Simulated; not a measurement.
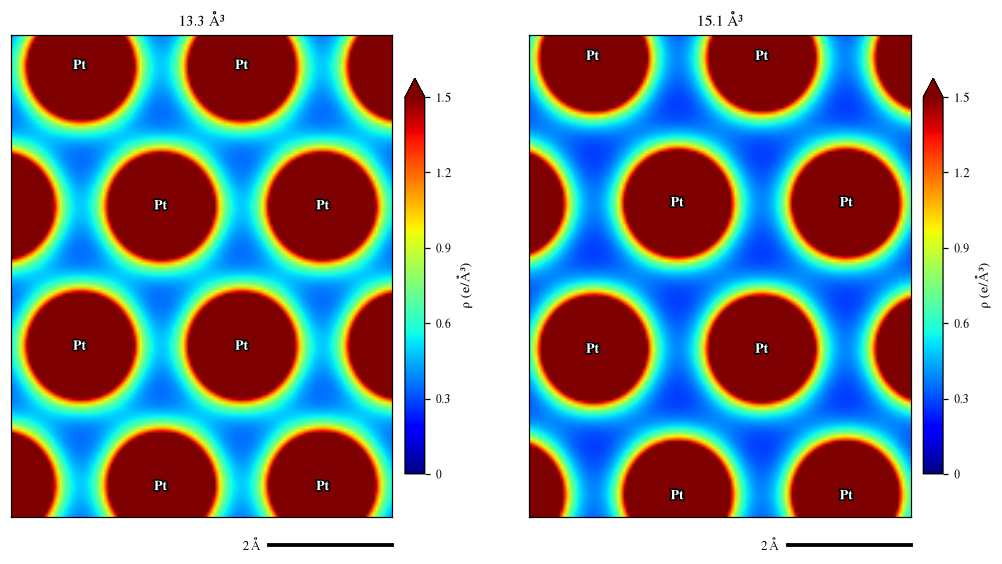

Pt. The valence pseudo-density of cells scaled evenly to different volumes (given per atom above each panel), on the (001) plane of each (indices in the axes of the cell below), at one length scale and on one colour scale.

A generated structure, not necessarily the stable one.

These are results of DFT, PBEsol, plane waves (420 eV) with PAW, scalar-relativistic, not measurements.

The density is the valence pseudo-density of a PAW calculation; it isn't the true density close to the nuclei.

The largest cell:

```cif
data_structure
_symmetry_space_group_name_H-M 'P 1'
_symmetry_Int_Tables_number 1
_cell_length_a 2.7550
_cell_length_b 2.7550
_cell_length_c 9.1869
_cell_angle_alpha 90.000
_cell_angle_beta 90.000
_cell_angle_gamma 120.000
_cell_volume 60.39
loop_
_atom_site_label
_atom_site_type_symbol
_atom_site_fract_x
_atom_site_fract_y
_atom_site_fract_z
_atom_site_occupancy
Pt1 Pt 0.00000 0.00000 0.00000 1
Pt2 Pt 0.00000 0.00000 0.50000 1
Pt3 Pt 0.33333 0.66667 0.25000 1
Pt4 Pt 0.66667 0.33333 0.75000 1
```

| volume (Å³/atom) | Pt–Pt contact in the plane (Å) | ρ at its midpoint (e/Å³) | 
| --- | --- | --- |
| 13.29 | 2.640 | 0.485 | 
| 13.89 | 2.679 | ? | 
| 15.10 | 2.755 | 0.388 | 

### Estimate the missing row, and compare with the calculation.

Over the known rows ln ρ falls by 1.94 per Å of Pt–Pt distance (the line through the two), which gives 0.450 e/Å³ at 2.679 Å; the calculation gives 0.449 e/Å³.

Timing: 3 timed runs behind this (inputs of 4 atoms) took 5.2 to 5.9 s of wall time each, on 2 threads (processor not recorded). The program was a development build.
